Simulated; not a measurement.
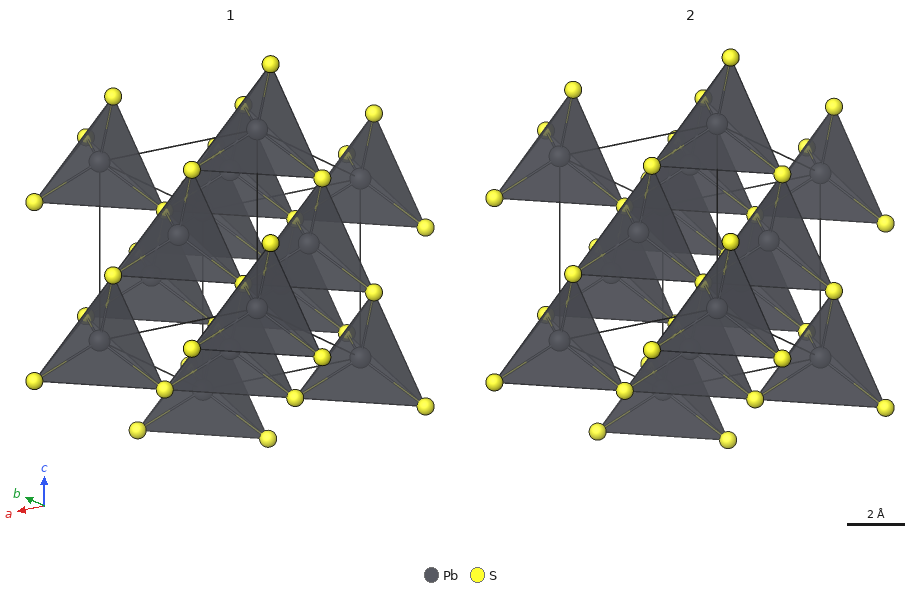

Two geometries of a crystal of PbS (built on the zincblende type): one is the relaxed structure, the other was perturbed away from it. Style: polyhedral. Shown: the conventional cell (4 times the calculation's cell), from a free direction. Lengths and directions refer to the drawn axes.

The calculation used DFT PBE, scalar-relativistic, plane waves, PAW. Settings: plane-wave cutoff 420 eV; k-point mesh 10 × 10 × 10; occupations gaussian; smearing width 0.05 eV; no spin polarisation.

**Which one is perturbed?**

Structure 2 is the perturbed one. The cell is strained by +3.0 % along c and none across it (volume +3.0 %), the atoms keeping their fractional coordinates. No relaxation follows. Some distances before and after: Pb–S 2.879 → 2.908 Å. The space group (tolerance 0.01 Å) goes from F-43m (No. 216) to I-4m2 (No. 119). It costs 3.9 meV per atom. The pressure goes from 0.0 to −1.0 GPa. The principal stresses (compression positive) are −1.1 GPa along c and −0.9 GPa across it. All forces vanish by symmetry.

Time and hardware: of two timed runs behind this (PBE single point; inputs of 2 atoms), the shorter took 3.4 s of wall time and the longer 6.2 s, on 2 threads of Arm Neoverse V1. The hosts were shared, and the program was a development build.
